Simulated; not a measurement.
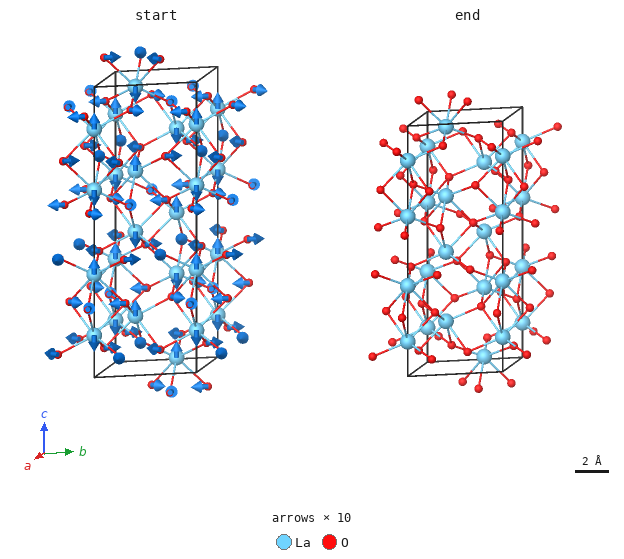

The structure of solid La2O3 (built on the corundum type) before (left) and after (right) a relaxation, at one scale. The blue arrows give the displacements (the part carried along by the change of the cell is left out), 10 times their true length.

Style: ball-and-stick. Shown: the conventional cell (3 times the calculation's cell), slightly off an axis. Lengths and directions refer to the drawn axes.

Level of theory: DFT, PBE, plane waves, PAW. (plane-wave cutoff 420 eV; k-point mesh 4 × 4 × 4; occupations fermi dirac; smearing width 0.02 eV; no spin polarisation; cell and atoms relaxed; force threshold 0.005 eV/Å)

Question: Describe what moved and what it gained.

Answer: The largest moves relative to the cell, 0.11 Å, are those of O atoms. Largest moves by element: O 0.11 Å, La 0.11 Å. The drawn cell changes as follows: a = b 6.739 → 6.257 Å (−7.2 %), c 18.331 → 15.806 Å (−13.8 %); the volume changes by −25.7 %. Among the contacts that change: La–La 3.850 → 3.530 Å, La–O 2.816 → 2.517 Å, La–O 2.606 → 2.408 Å. Bond angles that change, for instance: La–O–La 119.4° → 112.7°, O–La–O 162.3° → 156.0°, O–La–O 102.6° → 107.7°. The space group stays R-3c (No. 167). After 6 accepted moves (9 points after the start) the energy has fallen by 431 meV per atom. Largest force component: 0.28 eV/Å at the start, 0.00044 eV/Å at the end. The pressure goes from −17.53 to 0.00 GPa. The line search rejected the trial step at point 4 of the run, counted from 0. The SCF was repeated twice at an unchanged geometry on a basis and grid sized afresh for the cell, which shifted the energy by 3.3 meV per atom at most. The run took 33 s on 2 threads of AMD EPYC 7R13 Processor (Zen 3), on a shared host, peak memory 0.84 GiB.
